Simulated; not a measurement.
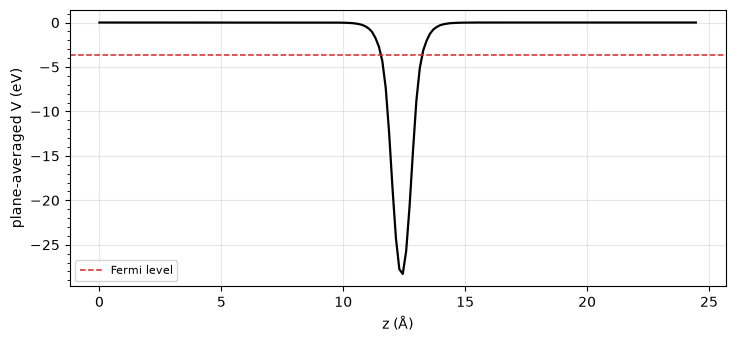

*BN (slab). Plane average of the electrostatic potential energy of an electron across the slab.*

Started from the honeycomb monolayer prototype, which need not be the ambient phase; changed on purpose from its base cell (uniaxial y strain +4.0%).

Theory: DFT, PBE, plane waves, PAW.

Core electrons are frozen (PAW), and the valence fields are smoothed inside the atomic spheres.

How far above the Fermi level of the calculation is the vacuum level?

Answer. 3.6 eV. The slab has a gap, so where the Fermi level lies in it, or at its edge, is a convention, and this isn't a work function in the metallic sense.

How thick is the slab, and how wide the vacuum?

Answer. The outermost nuclei are 0.0 Å apart, in 1 atomic plane; the rest of the cell's height, 24.6 Å, is vacuum.

The PBE single point behind this (2 atoms in its input) took 0.93 s of wall time on 4 threads of AMD EPYC 9R45 (Zen 5), with a peak memory of 0.51 GiB. The host was shared, so the time is rough. The program was a development build.
